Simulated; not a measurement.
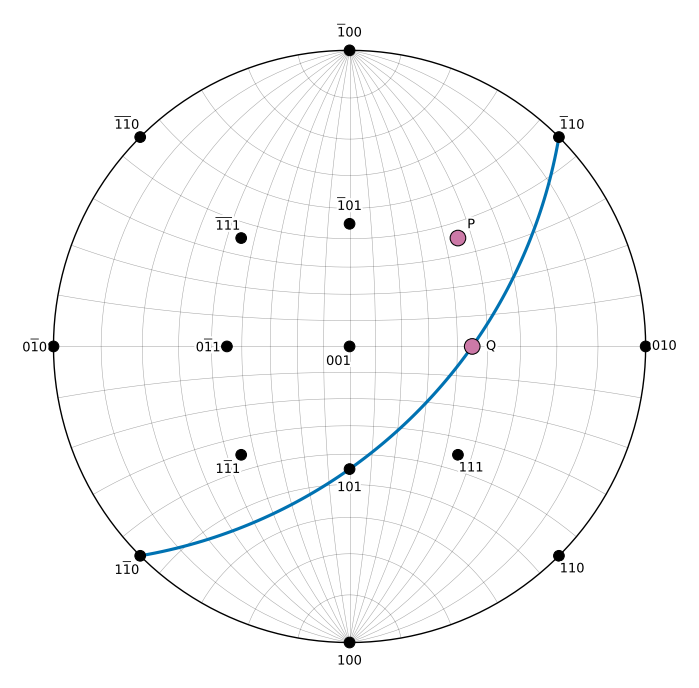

Stereographic projection of plane normals (upper hemisphere) centred on (0 0 1). Crystal: ThS2, the input geometry of an electronic-structure calculation (not necessarily at equilibrium); the starting structure was generated, so it need not be a known form of this composition. All values are computed from the atomic coordinates in the standard setting (tolerance 0.002 Å).

a = 7.010 Å, b = 7.010 Å, c = 7.010 Å, α = 90.00°, β = 90.00°, γ = 90.00°.

Q: Index the poles marked P, Q.

A: P is (−1 1 1), 54.7° from the centre; Q is (0 1 1), 45.0° from the centre.

Q: Which zone does the coloured great circle trace?

A: The zone [1 1 −1]: its poles satisfy h + k − l = 0.

Q: What is the angle between the normals of (0 1 1) and (−1 0 0), and what are their d_hkl = 1/|g|?

A: 90.0°; d = 4.957 Å and 7.010 Å.

Timing: the PBE single point behind this (3 atoms in its input) needed 1.4 s of wall time on 4 threads (processor not recorded). The program was a development build.
